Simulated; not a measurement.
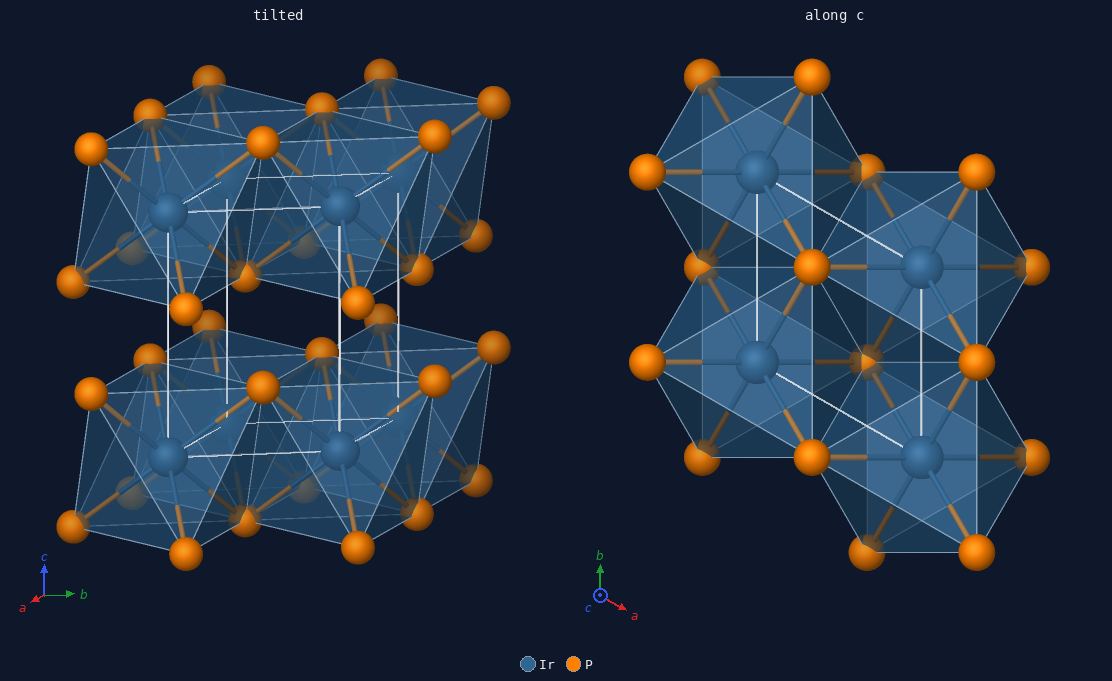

Polyhedral representation of a periodic structure, projected slightly off an axis and along the c axis. The parallelepiped is the conventional unit cell. A few atoms beyond the faces are included.

P2Ir, space group P-3m1 (No. 164), a = 3.314 Å, b = 3.314 Å, c = 4.746 Å, α = 90.00°, β = 90.00°, γ = 120.00°. It goes back to a structure type filled with these elements by a generator (whether the compound takes this form wasn't checked). Earlier steps of the study may have refined or changed the cell and positions. It went into a calculation with the program.

This one geometry was computed with an electronic-structure code (DFT, plane waves, PAW) at five levels of theory: PBE with spin-orbit coupling, PBEsol, r2SCAN, PBE and LDA.

Which level gives the highest pressure at this volume, and what does that say about its equilibrium volume?

Answer. Highest: PBE with spin-orbit coupling (0.4 GPa) and PBE (0.0 GPa), which points to the largest equilibrium volume. Lowest, with the smallest volume: LDA (-8.3 GPa). Levels within 0.5 GPa of each other can't be told apart.

How does the band gap change with the level of theory?

Answer. All levels give a metal.

Collect the results in a table.

Answer.
| level | cutoff (eV) | k-mesh of the run's cell | gap (eV) | pressure (GPa) |
| --- | --- | --- | --- | --- |
| PBE with spin-orbit coupling | 420 | 12×12×8 | metal | 0.4 |
| PBEsol | 420 | 12×12×8 | metal | -5.7 |
| r2SCAN | 500 | 12×12×8 | metal | -2.4 |
| PBE | 420 | 12×12×8 | metal | 0.0 |
| LDA | 420 | 12×12×8 | metal | -8.3 |

Gaps are taken on the k-mesh, the band path or extra points of each run.

Wall times with 3 atoms in the input: PBEsol single point, 3.3 s; LDA single point, 3.6 s; r2SCAN single point, 9.3 s; PBE single point, 22 s; PBE single point with spin-orbit coupling, 27 s. They ran on 2 threads of Arm Neoverse V2. Launch command: `dft run input.yaml --threads 2 --pin off --max-ram 2662MiB --backend cpu --events-out ev --progress --plain --runs-dir out`. Each time covers all that its run computed. The hosts were shared, and the program was a development build.
